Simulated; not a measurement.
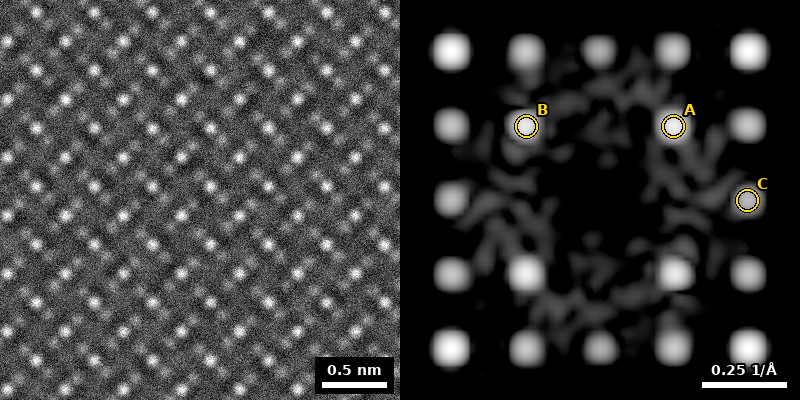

Phase-contrast TEM-like image of FeO2 (P4_2/mnm, No. 136) along [001]. Simulated in the weak-phase-object approximation with neutral-atom potentials: 200 kV, Cs = −13 µm, defocus +69 Å (negative is underfocus), defocus spread 15 Å, aperture 1.27 1/Å. Shot noise and the speckle of an amorphous layer were added. Structure: the end point of a relaxation with the program, DFT, PAW plane waves, pbesol+U; the starting structure was generated, so it need not be a known form of this composition.

The right panel is the modulus of the image's Fourier transform on a logarithmic scale.

a = 4.541 Å, b = 4.541 Å, c = 2.959 Å, α = 90.00°, β = 90.00°, γ = 90.00°

Index the marked spots and give their plane spacings (the zone axis points at the viewer; indices equivalent by symmetry, or all signs reversed, are as good).

A: (-1 -1 0), d = 3.21 Å; B: (1 -1 0), d = 3.21 Å; C: (-2 0 0), d = 2.27 Å. A and B enclose 90°, and every spot obeys the zone law hu + kv + lw = 0 for [001].

The run behind this (6 atoms in its input) needed 51 s on 2 threads (processor not recorded). Command: `dft run input.yaml --threads 2 --pin off --max-ram 4096MiB --backend cpu --events-out ev --progress --plain --runs-dir out`. The program was a development build.
